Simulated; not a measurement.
Geometry relaxation of GeSi₂ (part 2 of 2)

Continued. System: GeSi₂ (6 atoms in the cell). Method: DFT, r2SCAN, plane waves, PAW, no spin polarisation; cutoff 500 eV, 12×12×4 k-mesh, Fermi–Dirac smearing of 0.02 eV. The structure was built on a prototype by a generator. The geometry comes from this level: PBE.

Geometry of the input (Å; fractional positions):
```
3.9299  0.0000  0.0000
-1.9650  3.4034  0.0000
0.0000  0.0000  9.6191
Si 0.6667  0.3333  0.5398
Si 0.3333  0.6667  0.2142
Ge 0.0000  0.0000  0.8707
Si 0.3333  0.6667  0.4602
Ge 0.0000  0.0000  0.1293
Si 0.6667  0.3333  0.7858
```

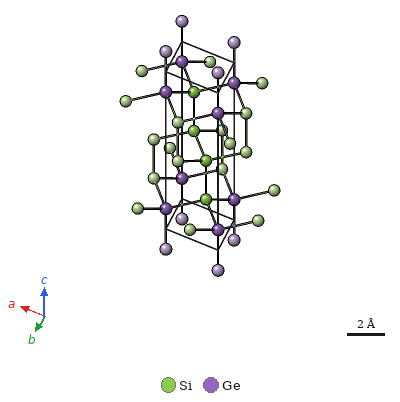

Figure 1. The geometry at step 3 of the log (ball-and-stick view of the cell of the calculation, seen at an oblique angle; neighbours outside the cell are drawn fainter).

**Output, continued**
```
--- Band table (eV; the first three rows and the last of 69) ---
  k-point 0: bands = ["-18.0660", "-17.9714", "-17.9714", "-17.9342", "-17.9342", "-17.9149", "-17.9149", "-17.8713", "-17.8713", "-17.8305", "-5.8862", "-4.5463", "-4.3395", "1.0443", "1.3015", "5.6732", "5.6732", "5.9032", "5.9032", "6.9064", "6.9475", "6.9475", "8.5117", "8.6004", "9.6077", "9.6077", "9.6351", "9.6772"]
  k-point 1: bands = ["-18.0660", "-17.9714", "-17.9714", "-17.9342", "-17.9342", "-17.9149", "-17.9149", "-17.8713", "-17.8713", "-17.8305", "-5.8012", "-5.0264", "-3.8175", "0.0069", "2.6432", "5.5898", "5.5898", "5.9415", "6.0852", "6.0852", "6.7906", "6.7906", "8.3652", "8.8463", "9.5035", "9.8183", "9.8183", "10.5845"]
  k-point 2: bands = ["-18.0660", "-17.9714", "-17.9714", "-17.9342", "-17.9342", "-17.9149", "-17.9149", "-17.8713", "-17.8713", "-17.8305", "-5.6368", "-5.3586", "-3.4978", "-0.4961", "4.0733", "4.5036", "5.5416", "5.5416", "6.3387", "6.3387", "6.5322", "6.5322", "8.3081", "9.1702", "9.1992", "10.1083", "10.1083", "10.5550"]
  k-point 68: bands = ["-18.0599", "-17.9750", "-17.9750", "-17.9299", "-17.9299", "-17.9096", "-17.9096", "-17.8733", "-17.8733", "-17.8216", "-2.9914", "-2.2753", "-2.2753", "-1.1024", "-0.2559", "-0.2559", "2.5887", "2.7650", "2.7650", "3.9751", "3.9751", "4.0666", "10.3296", "10.5177", "10.5177", "10.5379", "11.0872", "11.0872"]
--- Relaxed structure (4 steps of the walk, 4 accepted, 1 SCFs on fresh bases) ---
  F+E_penalty+E_count = -11162.02863151 eV   max|allowed force component| = 1.527e-3 eV/Å   (the final SCF, on the basis selected at the relaxed cell)
  cell:  # Å, volume = 125.6268 Å³
    - [3.898992169477042, 5.197479065248182e-33, 7.996102485036063e-18]
    - [-1.949496084738521, 3.3766262679237196, -5.997076863777051e-18]
    - [1.9571638457745614e-17, -5.649845366030738e-18, 9.542165708404433]
  atoms:
    - { symbol: Si, position: [0.6666666666666666, 0.3333333333333333, 0.5401940172540446] }
    - { symbol: Si, position: [0.3333333333333333, 0.6666666666666666, 0.21310199038082653] }
    - { symbol: Ge, position: [-1.6402974876214066e-19, 6.561189950485627e-20, 0.8713401613128159] }
    - { symbol: Si, position: [0.3333333333333333, 0.6666666666666666, 0.4598059827459553] }
    - { symbol: Ge, position: [1.6402974876214e-19, -6.561189950485639e-20, 0.12865983868718378] }
    - { symbol: Si, position: [0.6666666666666666, 0.3333333333333333, 0.7868980096191733] }
```

**File rho_z.tsv**
```
# z_ang	rho[e/angstrom^3]
# format = dft-planar-average/11
# lattice	3.898992169	0.000000000	0.000000000
# lattice	-1.949496085	3.376626268	-0.000000000
# lattice	0.000000000	-0.000000000	9.542165708
# sites	6
# site	14	1.949496085	1.125542089	5.154620827
# site	14	0.000000000	2.251084179	2.033454505
# site	32	0.000000000	-0.000000000	8.314472208
# site	14	0.000000000	2.251084179	4.387544881
# site	32	0.000000000	-0.000000000	1.227693501
# site	14	1.949496085	1.125542089	7.508711203
0.000000	1.077360e-1
0.132530	1.111130e-1
0.265060	1.216318e-1
0.397590	1.414912e-1
0.530120	1.785999e-1
0.662650	2.512973e-1
0.795180	4.076679e-1
0.927711	7.225791e-1
1.060241	1.178993e0
1.192771	1.512636e0
1.325301	1.431501e0
1.457831	1.038559e0
1.590361	6.656929e-1
1.722891	4.511220e-1
1.855421	3.447041e-1
1.987951	2.822370e-1
2.120481	2.381334e-1
2.253011	2.052025e-1
2.385541	1.811345e-1
2.518072	1.643064e-1
2.650602	1.515286e-1
2.783132	1.403989e-1
2.915662	1.307499e-1
3.048192	1.238907e-1
3.180722	1.209355e-1
3.313252	1.223358e-1
3.445782	1.279550e-1
3.578312	1.370446e-1
3.710842	1.482140e-1
3.843372	1.606701e-1
3.975902	1.755210e-1
4.108432	1.951718e-1
4.240963	2.205638e-1
4.373493	2.493330e-1
4.506023	2.761108e-1
4.638553	2.949989e-1
4.771083	3.017648e-1
4.903613	2.949989e-1
5.036143	2.761108e-1
5.168673	2.493330e-1
5.301203	2.205638e-1
5.433733	1.951718e-1
5.566263	1.755210e-1
5.698793	1.606701e-1
5.831323	1.482140e-1
5.963854	1.370446e-1
6.096384	1.279550e-1
6.228914	1.223358e-1
6.361444	1.209355e-1
6.493974	1.238907e-1
6.626504	1.307499e-1
6.759034	1.403989e-1
6.891564	1.515286e-1
7.024094	1.643064e-1
7.156624	1.811345e-1
7.289154	2.052025e-1
7.421684	2.381334e-1
7.554215	2.822370e-1
7.686745	3.447041e-1
7.819275	4.511220e-1
7.951805	6.656929e-1
8.084335	1.038559e0
8.216865	1.431501e0
8.349395	1.512636e0
8.481925	1.178993e0
8.614455	7.225791e-1
8.746985	4.076679e-1
8.879515	2.512973e-1
9.012045	1.785999e-1
9.144575	1.414912e-1
9.277106	1.216318e-1
9.409636	1.111130e-1
```

**File v_z.tsv**
```
# z_ang	v_es[eV]	v_tot[eV]
# format = dft-planar-average/11
# xc	r2scan
# density_cutoff_ev	2000
# datasets	Si=:simpson_from_first_knot:soft:shift=0	Ge=:simpson_from_first_knot:soft:shift=0
# lattice	3.898992169	0.000000000	0.000000000
# lattice	-1.949496085	3.376626268	-0.000000000
# lattice	0.000000000	-0.000000000	9.542165708
# sites	6
# site	14	1.949496085	1.125542089	5.154620827
# site	14	0.000000000	2.251084179	2.033454505
# site	32	0.000000000	-0.000000000	8.314472208
# site	14	0.000000000	2.251084179	4.387544881
# site	32	0.000000000	-0.000000000	1.227693501
# site	14	1.949496085	1.125542089	7.508711203
0.000000	9.152398e0	1.795663e0
0.132530	8.980911e0	1.566047e0
0.265060	8.428278e0	8.558825e-1
0.397590	7.394154e0	-4.979937e-1
0.530120	5.984767e0	-2.475152e0
0.662650	4.481468e0	-4.683229e0
0.795180	3.038114e0	-6.896042e0
0.927711	1.695434e0	-8.977755e0
1.060241	4.888026e-1	-1.075663e1
1.192771	-5.655525e-1	-1.235173e1
1.325301	-1.603741e0	-1.375861e1
1.457831	-2.622092e0	-1.496022e1
1.590361	-3.410799e0	-1.580468e1
1.722891	-3.800623e0	-1.612585e1
1.855421	-3.661137e0	-1.580082e1
1.987951	-2.934447e0	-1.468137e1
2.120481	-1.755687e0	-1.295565e1
2.253011	-3.261308e-1	-1.088636e1
2.385541	1.343930e0	-8.508741e0
2.518072	3.233285e0	-5.935056e0
2.650602	5.159266e0	-3.411964e0
2.783132	6.829243e0	-1.267932e0
2.915662	7.978333e0	1.064292e-1
3.048192	8.640024e0	9.231290e-1
3.180722	8.919042e0	1.264989e0
3.313252	8.809536e0	1.127765e0
3.445782	8.320387e0	5.138367e-1
3.578312	7.402188e0	-6.007233e-1
3.710842	5.939490e0	-2.480025e0
3.843372	4.069651e0	-4.936105e0
3.975902	2.112223e0	-7.528321e0
4.108432	2.960807e-1	-1.002898e1
4.240963	-1.230280e0	-1.215962e1
4.373493	-2.476547e0	-1.394455e1
4.506023	-3.542996e0	-1.537004e1
4.638553	-4.304019e0	-1.631468e1
4.771083	-4.577165e0	-1.663047e1
4.903613	-4.304019e0	-1.631468e1
5.036143	-3.542996e0	-1.537004e1
5.168673	-2.476547e0	-1.394455e1
5.301203	-1.230280e0	-1.215962e1
5.433733	2.960807e-1	-1.002898e1
5.566263	2.112223e0	-7.528321e0
5.698793	4.069651e0	-4.936105e0
5.831323	5.939490e0	-2.480025e0
5.963854	7.402188e0	-6.007233e-1
6.096384	8.320387e0	5.138367e-1
6.228914	8.809536e0	1.127765e0
6.361444	8.919042e0	1.264989e0
6.493974	8.640024e0	9.231290e-1
6.626504	7.978333e0	1.064292e-1
6.759034	6.829243e0	-1.267932e0
6.891564	5.159266e0	-3.411964e0
7.024094	3.233285e0	-5.935056e0
7.156624	1.343930e0	-8.508741e0
7.289154	-3.261308e-1	-1.088636e1
7.421684	-1.755687e0	-1.295565e1
7.554215	-2.934447e0	-1.468137e1
7.686745	-3.661137e0	-1.580082e1
7.819275	-3.800623e0	-1.612585e1
7.951805	-3.410799e0	-1.580468e1
8.084335	-2.622092e0	-1.496022e1
8.216865	-1.603741e0	-1.375861e1
8.349395	-5.655525e-1	-1.235173e1
8.481925	4.888026e-1	-1.075663e1
8.614455	1.695434e0	-8.977755e0
8.746985	3.038114e0	-6.896042e0
8.879515	4.481468e0	-4.683229e0
9.012045	5.984767e0	-2.475152e0
9.144575	7.394154e0	-4.979937e-1
9.277106	8.428278e0	8.558825e-1
9.409636	8.980911e0	1.566047e0
```

**Trajectory as extended XYZ (Å, eV, eV/Å), 5 frames, from step=1 to step=5**
```
6
Lattice="3.9299 0.0000 0.0000 -1.9650 3.4034 0.0000 0.0000 0.0000 9.6191" Properties=species:S:1:pos:R:3:forces:R:3 step=1 energy=-11162.00825 pressure_GPa=-1.98
Si    1.9650    1.1345    5.1927    0.0000   0.0000   0.0157
Si    0.0000    2.2689    2.0602    0.0000   0.0000  -0.0854
Ge    0.0000    0.0000    8.3755    0.0000   0.0000   0.0380
Si    0.0000    2.2689    4.4264    0.0000   0.0000  -0.0157
Ge    0.0000    0.0000    1.2436    0.0000   0.0000  -0.0380
Si    1.9650    1.1345    7.5589    0.0000   0.0000   0.0854
6
Lattice="3.9029 0.0000 0.0000 -1.9514 3.3800 0.0000 0.0000 0.0000 9.5466" Properties=species:S:1:pos:R:3:forces:R:3 step=2 energy=-11162.02849 pressure_GPa=-0.22
Si    1.9514    1.1267    5.1599    0.0000   0.0000  -0.0345
Si    0.0000    2.2533    2.0301    0.0000   0.0000   0.0297
Ge    0.0000    0.0000    8.3205    0.0000   0.0000  -0.0263
Si    0.0000    2.2533    4.3867    0.0000   0.0000   0.0345
Ge    0.0000    0.0000    1.2261    0.0000   0.0000   0.0263
Si    1.9514    1.1267    7.5165    0.0000   0.0000  -0.0297
6
Lattice="3.8977 0.0000 0.0000 -1.9488 3.3755 0.0000 0.0000 0.0000 9.5415" Properties=species:S:1:pos:R:3:forces:R:3 step=3 energy=-11162.02891 pressure_GPa=0.07
Si    1.9488    1.1252    5.1522    0.0000   0.0000   0.0242
Si    0.0000    2.2503    2.0364    0.0000   0.0000  -0.0291
Ge    0.0000    0.0000    8.3135    0.0000   0.0000  -0.0081
Si    0.0000    2.2503    4.3893    0.0000   0.0000  -0.0242
Ge    0.0000    0.0000    1.2280    0.0000   0.0000   0.0081
Si    1.9488    1.1252    7.5051    0.0000   0.0000   0.0291
6
Lattice="3.8990 0.0000 0.0000 -1.9495 3.3766 0.0000 0.0000 0.0000 9.5422" Properties=species:S:1:pos:R:3:forces:R:3 step=4 energy=-11162.02906 pressure_GPa=0.00
Si    1.9495    1.1255    5.1546    0.0000   0.0000  -0.0002
Si    0.0000    2.2511    2.0335    0.0000   0.0000  -0.0007
Ge    0.0000    0.0000    8.3145    0.0000   0.0000  -0.0016
Si    0.0000    2.2511    4.3875    0.0000   0.0000   0.0002
Ge    0.0000    0.0000    1.2277    0.0000   0.0000   0.0016
Si    1.9495    1.1255    7.5087    0.0000   0.0000   0.0007
6
Lattice="3.8990 0.0000 0.0000 -1.9495 3.3766 0.0000 0.0000 0.0000 9.5422" Properties=species:S:1:pos:R:3:forces:R:3 step=5 energy=-11162.02863 pressure_GPa=-0.00
Si    1.9495    1.1255    5.1546    0.0000   0.0000  -0.0002
Si    0.0000    2.2511    2.0335    0.0000   0.0000  -0.0007
Ge    0.0000    0.0000    8.3145    0.0000   0.0000  -0.0015
Si    0.0000    2.2511    4.3875    0.0000   0.0000   0.0002
Ge    0.0000    0.0000    1.2277    0.0000   0.0000   0.0015
Si    1.9495    1.1255    7.5087    0.0000   0.0000   0.0007
```

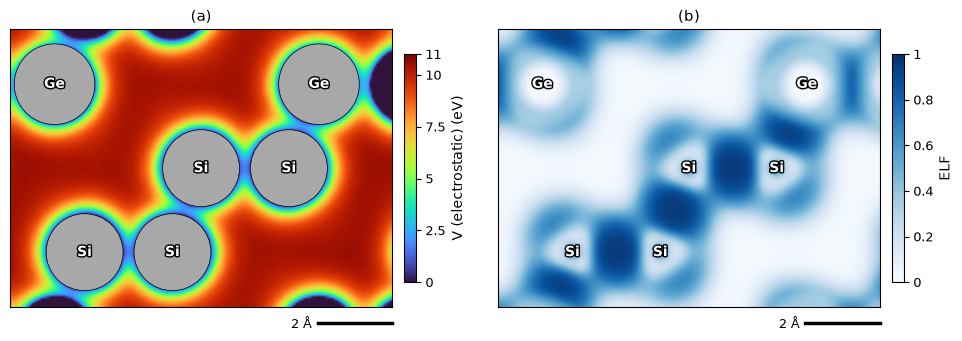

Figure 2. (a) electrostatic potential (local pseudopotential plus Hartree) felt by an electron; (b) electron localisation function on the (110) plane of the conventional cell. Grey discs, where drawn, cover atomic cores. Atoms in the plane: Si and Ge. Si–Si (2.35 Å): the ELF peaks at about 0.95 between the atoms (localised, shared-pair bonding). Si–Ge (2.39 Å): the ELF peaks at about 0.95 between the atoms, which marks a covalent bond. Outside the cores the potential energy rises away from the atoms and is highest about 2.4 Å from the nearest atoms; outside the discs it spans about 10 eV, and its zero is arbitrary. The plotted fields are those of the smooth pseudo-waves, so they aren't physical inside the PAW spheres.

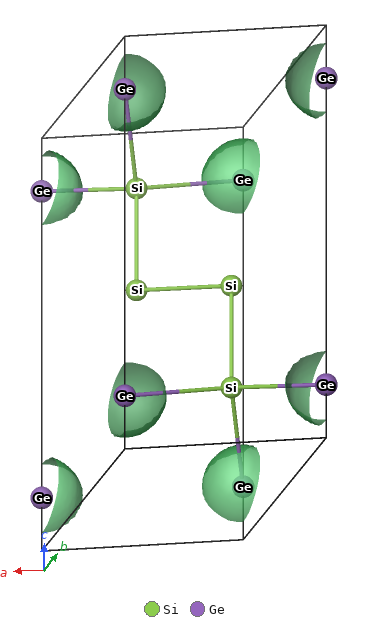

Figure 3. Isosurface of the valence pseudo-density at 0.8 e/Å³ (green), seen at an oblique angle. Sticks mark near contacts. The outline is the cell set on symmetry axes. At this value the density breaks into separate islands; it holds about 45 % of the electrons treated as valence (semicore included). It is pinched off along the Si–Si (2.35 Å), Si–Ge (2.39 Å) and Ge–Ge (2.46 Å) contacts. On the grid the lowest density along these lines, outside the cores, is 0.55 e/Å³ (Si–Si, 2.35 Å), 0.52 e/Å³ (Si–Ge, 2.39 Å) and 0.52 e/Å³ (Ge–Ge, 2.46 Å).

**Key numbers**

```json
{"quantity": "outcome", "value": "converged"}
{"quantity": "space group (tolerance 0.01 Å)", "value": "P-3m1 (164)"}
{"quantity": "electrons treated", "value": "44"}
{"quantity": "free energy", "value": "−11162.0286 eV"}
{"quantity": "Fermi energy", "value": "7.326 eV"}
{"quantity": "gap on the k-point mesh", "value": "0.78 eV"}
{"quantity": "pressure", "value": "0.00 GPa"}
{"quantity": "final volume", "value": "125.63 Å³"}
{"quantity": "largest force (length of the vector) at the end", "value": "0.002 eV/Å"}
{"quantity": "final cell", "value": "a = 3.899 Å, b = 3.899 Å, c = 9.542 Å, α = 90.00°, β = 90.00°, γ = 120.00°"}
{"quantity": "wall time", "value": "34 s (CPU time 2.2 min)"}
{"quantity": "peak memory", "value": "0.85 GiB"}
```

Hardware used: 4 threads of Arm Neoverse V2. The host was shared with other jobs. The program was a development build.
